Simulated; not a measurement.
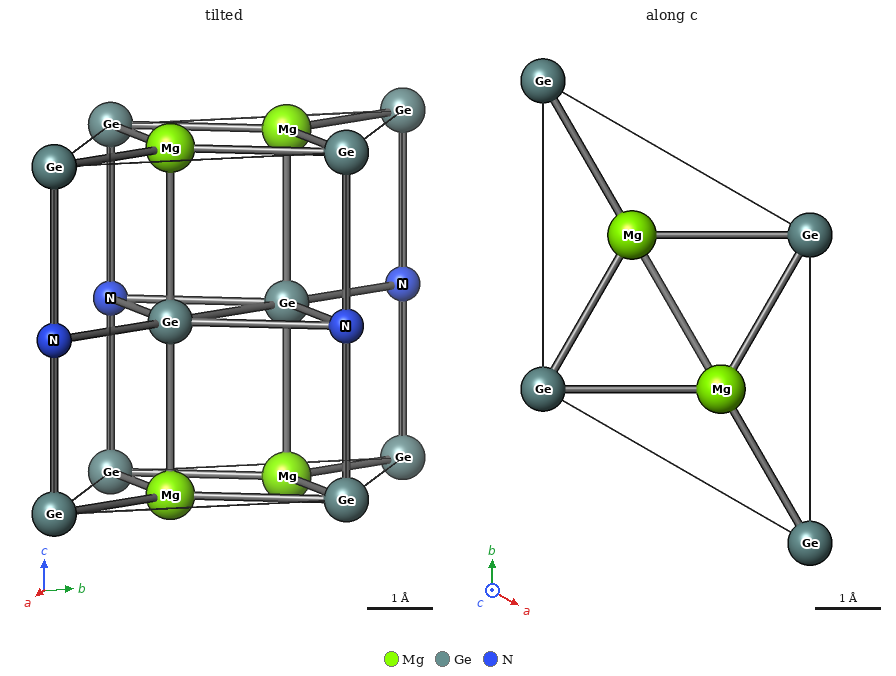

Structure drawing (ball-and-stick), viewed slightly off an axis and along the c axis. Atoms at the boundary of the conventional unit cell (the box) are drawn once for each face, edge or corner they touch. Cell: a = 4.78 Å, b = 4.78 Å, c = 5.41 Å, α = 90.00°, β = 90.00°, γ = 120.00°.

Provenance: a random cell made by a generator, so it need not be a real form of the compound. Earlier steps of the study may have refined or changed the cell and positions. The program was used for an electronic-structure calculation on it.

What structure is drawn here?

Its composition is Mg2Ge3N. Space group P6/mmm (No. 191), lattice primitive hexagonal. With Z = 1, the cell contains 2 Mg, 3 Ge, 1 N. The coordination, counted out to bonding distance, is Mg 5, Ge 8 and N 8.

Calculation details: DFT PBE, scalar-relativistic, plane waves, PAW; 420 eV cutoff, a 12×12×8 mesh of k-points, Gaussian smearing of 0.1 eV, no spin polarisation.

Metal or not?

No gap: in this calculation bands cross the Fermi level.

What does a Bader analysis give?

Mg +1.36 e; Ge -1.41 to -0.20 e; N -0.92 e.

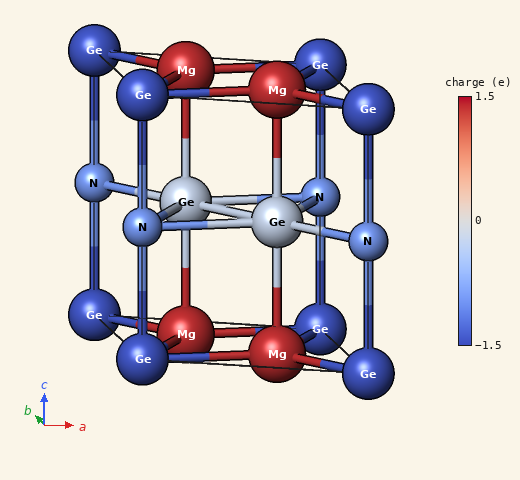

The atoms coloured by those charges. The run's cell of 6 atoms is drawn.

Has the structure come to rest?

Yes. All forces vanish to within 0.01 eV/Å. The pressure is 0.0 GPa, close to zero.

Time and hardware: the PBE single point behind this (6 atoms in its input) took 3 min (wall time) on one thread of Intel Xeon at 2.5 GHz (Skylake/Cascade Lake), with a peak memory of 0.79 GiB. Command: `dft run input.yaml --threads 1 --pin off --max-ram 2560MiB --backend cpu --events-out ev --progress --plain --runs-dir out`. The host was shared, and the program was a development build.
